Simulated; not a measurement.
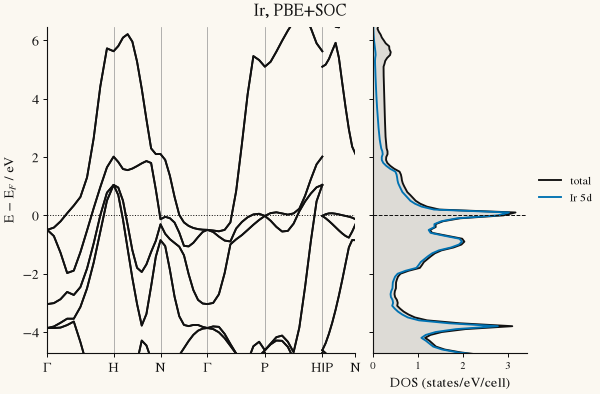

Band structure and density of states. Energies are counted from the Fermi level. The partial curves are projected on Löwdin-orthogonalised atomic shells.

What lattice type does the k path imply?

A body-centred cubic lattice: the path Γ–H–N–Γ–P–H|P–N runs through the special points of its Brillouin zone.

System: Ir, space group Im-3m, 1 atom in the cell, bcc type.

```cif
data_structure
_symmetry_space_group_name_H-M 'P 1'
_symmetry_Int_Tables_number 1
_cell_length_a 2.6975
_cell_length_b 2.6975
_cell_length_c 2.6975
_cell_angle_alpha 109.471
_cell_angle_beta 109.471
_cell_angle_gamma 109.471
_cell_volume 15.11
loop_
_atom_site_label
_atom_site_type_symbol
_atom_site_fract_x
_atom_site_fract_y
_atom_site_fract_z
_atom_site_occupancy
Ir1 Ir 0.00000 0.00000 0.00000 1
```

DFT PBE, spin-orbit coupling, plane waves, PAW, 18×18×18 k mesh.

Does this material conduct, going by its bands?

A metal: 8 spinor bands cross the Fermi level along this path (the two partners of a degenerate pair count as two).

What is the density of states at the Fermi level?

The density of states at the Fermi level isn't well fixed here: it changes fast, and within 0.3 eV it runs from 1.2 to 3.2 per eV and cell.

On which lines of the path do bands cross the Fermi level?

Bands cross the Fermi level on every line of the path.

Cost: the PBE single point with spin-orbit coupling behind this took 28 s of wall time on 4 threads (processor not recorded). The program was a development build.
